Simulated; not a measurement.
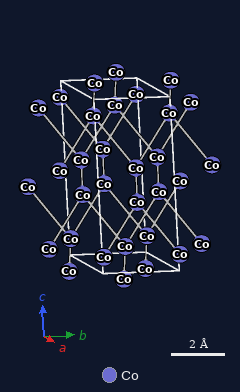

Solid Co (built on the F_12 type) (coarse preliminary run), before the relaxation. Style: ball-and-stick. Shown: the conventional cell (2 times the calculation's cell), slightly off an axis. Lengths and directions refer to the drawn axes.

Case: F type (C2/m, No. 12).

These are results of DFT PBE, scalar-relativistic, plane waves, PAW, not measurements.

Input file:
```yaml
crystal:
  lattice:
    - [2.5363514373, -1.5125877662, 0.0]
    - [2.5363514373, 1.5125877662, 0.0]
    - [-1.4166767895, 0.0, 6.5668628947]
  atoms:
    - { symbol: Co, position: [0.0504, 0.0504, 0.0996] }
    - { symbol: Co, position: [0.9496, 0.9496, 0.9004] }
    - { symbol: Co, position: [0.505, 0.505, 0.6] }
    - { symbol: Co, position: [0.495, 0.495, 0.4] }
basis:
  ecutwfc: 420
kpoints:
  mp_grid: { grid: [6, 6, 4] }
hamiltonian:
  xc: pbe
scf:
  occupations: { method: gaussian, width: 0.1 }
  lower_state_search: "off"
output:
  forces: true
  stress: true
  eigenvalues: true
relax:
  adjacent_minimum: "off"
  f_tol: 0.04
  max_steps: 70
  cell: { stress_tol: 0.4 }
```

Q: Predict the outcome.

A: Over 13 accepted moves (15 points after the start) the energy falls by 7436 meV per atom. The largest force component goes from 71 to 0.0007 eV/Å. The pressure goes from 184.44 to 0.12 GPa. The SCF was repeated twice at an unchanged geometry on a basis and grid sized afresh for the cell, which shifted the energy by 30.5 meV per atom at most. The largest moves relative to the cell, 0.85 Å, are those of Co3 and Co4. Co3 goes roughly along +a. The drawn cell changes as follows: a 5.073 → 4.250 Å (−16.2 %), b 3.025 → 2.453 Å (−18.9 %), c 6.718 → 8.051 Å (+19.8 %), β 102.2° → 100.1°; the volume changes by −18.0 %. Near-neighbour distances that change, for instance: Co3–Co4 1.334 → 2.442 Å, Co1–Co2 1.328 → 2.431 Å, Co1–Co2 (another image) 3.413 → 2.434 Å, Co3–Co4 (another image) 3.418 → 2.443 Å. New near contacts form: Co1–Co1 (2.95 → 2.45 Å), Co1–Co2 (3.41 → 2.43 Å), Co2–Co2 (2.95 → 2.45 Å), Co3–Co3 (2.95 → 2.45 Å). Bond angles that change, for instance: Co2–Co3–Co4 143.1° → 119.6°, Co1–Co2–Co3 134.8° → 146.2°, Co3–Co2–Co3 71.6° → 60.5°. The space group (tolerance 0.01 Å) goes from C2/m (No. 12) to R-3m (No. 166).

Final geometry:

```
CELL_PARAMETERS angstrom
2.12487 -1.22657 -0.03585
2.12487 1.22657 -0.03585
-1.27966 0.00000 7.94818
ATOMIC_POSITIONS crystal
Co 0.87525 0.87525 0.12476
Co 0.12475 0.12475 0.87524
Co 0.70821 0.70821 0.62552
Co 0.29179 0.29179 0.37448
```

After the run, drawn alike:

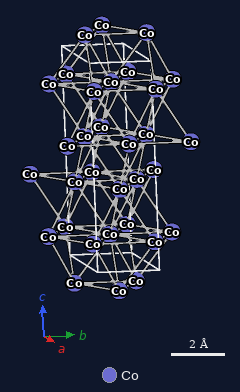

The PBE cell relaxation behind this (4 atoms in its input) took 26 s of wall time on 4 threads (processor not recorded). The program was a development build.
